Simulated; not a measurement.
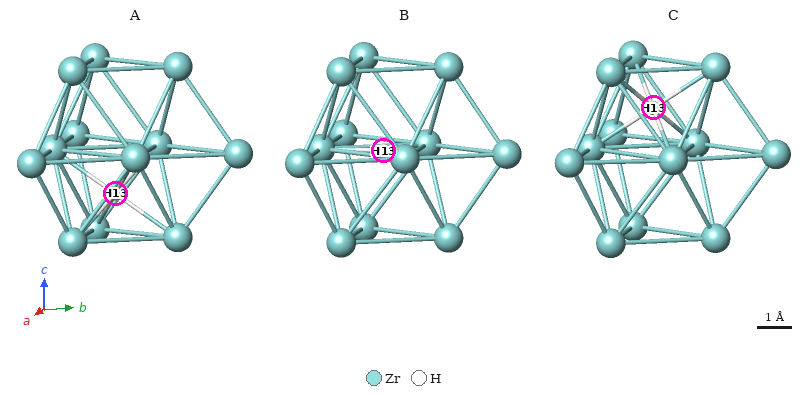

3 geometries from a converged minimum-energy path of Zr with an interstitial H (13 atoms in the cell), shuffled. A ball-and-stick model of the atoms within 4.3 Å of the middle of the path, seen from a free direction. The moving atom is ringed, with any periodic copies. Bonds to atoms that aren't drawn are left out.

Theory: DFT PBE, scalar-relativistic, plane waves, PAW. Run with plane-wave cutoff 420 eV; k-point mesh 3 × 2 × 3; Gaussian smearing 0.1 eV; 3 movable images; climbing image; force threshold 0.05 eV/Å; iteration limit 80; optimiser L-BFGS; starting path by image-dependent pair potential.

One of them is the converged climbing image. Which?

Answer. B. In order along the path, whose images run from 0 to 4: C (image 0, 0.00 eV), B (image 2, +0.45 eV), A (image 4, 0.00 eV). The H atom travels furthest, 2.57 Å from end to end, along −c, on a straight line. At the highest image its nearest neighbour (Zr) is 1.91 Å away, against 2.27 Å at the start, and the surrounding atoms stand up to 0.06 Å off the mean of their end positions.

Limits of the set-up: the k-point mesh may be coarse for a cell with partly filled bands; the periodic images lie only 5.1 Å apart, so the values are limited by the cell's size.

Cost: 4.3 min on 4 threads of AMD EPYC 7R13 Processor (Zen 3), with other jobs on the host, peak memory 1.6 GiB.
